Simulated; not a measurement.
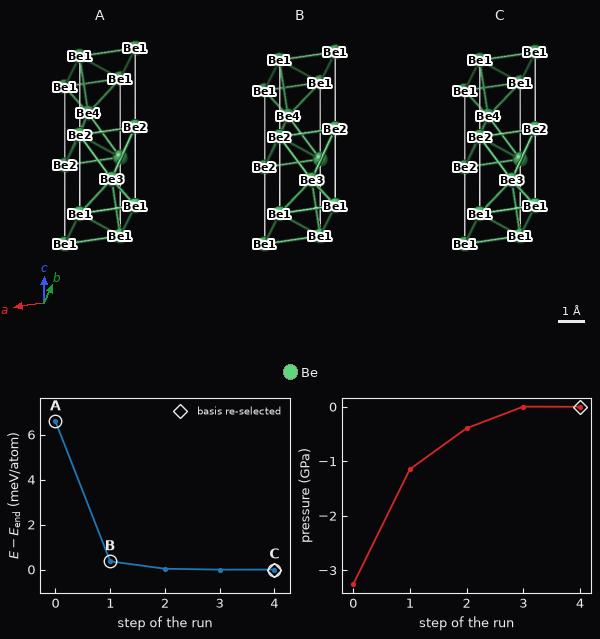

Frames of a relaxation of a crystal of Be (a generated structure, set up in P6_3/mmc), marked on the history of the run. Style: ball-and-stick. Shown: the cell of the calculation, from a free direction.

Phase: dhcp.

These are results of DFT, r2SCAN, plane waves (500 eV) with PAW, scalar-relativistic, not measurements.

Input file:
```yaml
crystal:
  lattice:
    - [2.2554104699, 0.0, 0.0]
    - [-1.127705235, 1.9532427629, 0.0]
    - [0.0, 0.0, 7.3661705948]
  atoms:
    - { symbol: Be, position: [0.0, 0.0, 0.0] }
    - { symbol: Be, position: [0.0, 0.0, 0.5] }
    - { symbol: Be, position: [0.3333333333, 0.6666666667, 0.25] }
    - { symbol: Be, position: [0.6666666667, 0.3333333333, 0.75] }
hamiltonian:
  xc: r2scan
  pseudopotentials:
    kind: paw
    paw:
      Be: "pseudopotentials/Be.paw"
basis:
  ecutwfc: 500
  fft_grid_basis: typed
kpoints:
  mp_grid: { grid: [16, 16, 5], shift: [0, 0, 0] }
magnetization:
  spin_polarized: false
scf:
  occupations: { method: fermi_dirac, width: 0.1 }
relax:
  max_steps: 60
  f_tol: 0.01
  cell: {}
output:
  write_density: true
  write_potential: true
  elf: true
  volumetric_format: npy
```

Command:
```bash
dft run input.yaml --threads 1 --pin off --max-ram 3584MiB --backend cpu --events-out ev --progress --plain --runs-dir out
```

Question: Describe the path.

Answer: No atom moves by more than 0.005 Å relative to the cell. Cell: a = b 2.255 → 2.254 Å (0.0 %), c 7.366 → 7.180 Å (−2.5 %). Volume −2.6 %. Some distances before and after: Be1–Be3 2.255 → 2.217 Å. The space group stays P6_3/mmc (No. 194). After 3 accepted moves (4 points after the start) the energy has fallen by 6.6 meV per atom. All forces vanish by symmetry, so only the cell relaxes. Pressure: −3.26 GPa at the start and 0.00 GPa at the end. At 1 point the geometry stayed and the basis and grid were re-selected for the new cell (energy shift of less than 0.05 meV per atom at most each time). The run took 21 s on 1 thread of Intel(R) Xeon(R) Platinum 8259CL CPU @ 2.50GHz (Skylake/Cascade Lake) (shared host), peak memory 0.58 GiB. Energy changes below include the shifts from bases selected anew. From step 0 to 1: volume −1.7 %, energy −6.2 meV per atom. From step 1 to 4: volume −1.0 %, energy −0.4 meV per atom.
